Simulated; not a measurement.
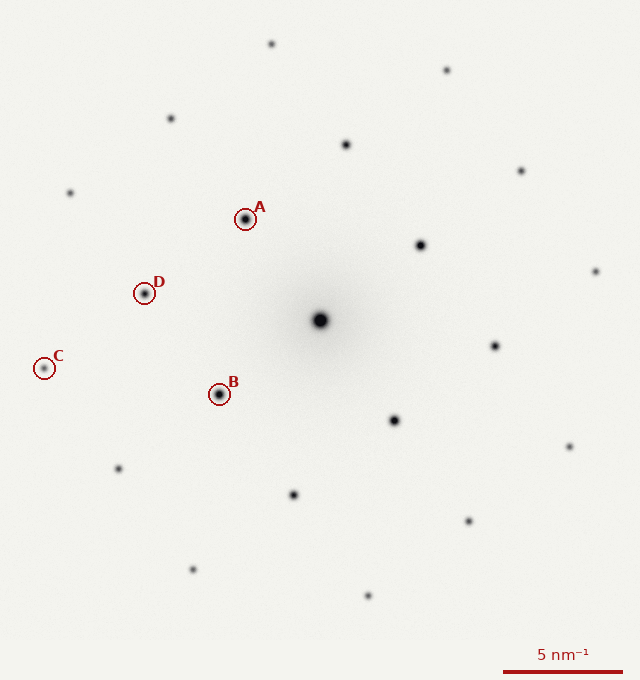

Simulated selected-area electron diffraction pattern (200 kV, kinematic approximation, thin crystal, B = 0.5 Å² for all atoms). The zone axis points towards the electron source and the pattern is seen from the source side.

The sample is Ru, space group Fm-3m (No. 225), a = 3.79 Å. Structure: the input geometry of an electronic-structure calculation (not necessarily at equilibrium); the starting structure was generated, so it need not be a known form of this composition.

```csv
atom,site,symmetry,x,y,z
Ru,4a,m-3m,0.0000,0.0000,0.0000
```

Spot A is indexed -2 0 0 and spot B 0 -2 0.

Give hkl for C, D.

Answer. C = A + 2B = -2 -4 0 (d = 0.846 Å). D = A + B = -2 -2 0 (d = 1.338 Å).

Which zone axis is this?

Answer. The cross product of A and B is parallel to [001]; every spot obeys hu + kv + lw = 0.

What are the spacings of A and B and the angle between them?

Answer. d(A) = 1.893 Å, d(B) = 1.893 Å, and the angle is 90.0°.

The calculation behind this took 5.8 s (wall time) on 2 threads of Intel Xeon 6975P-C (Granite Rapids), with a peak memory of 0.44 GiB. The host was shared with other jobs. The program was a development build.
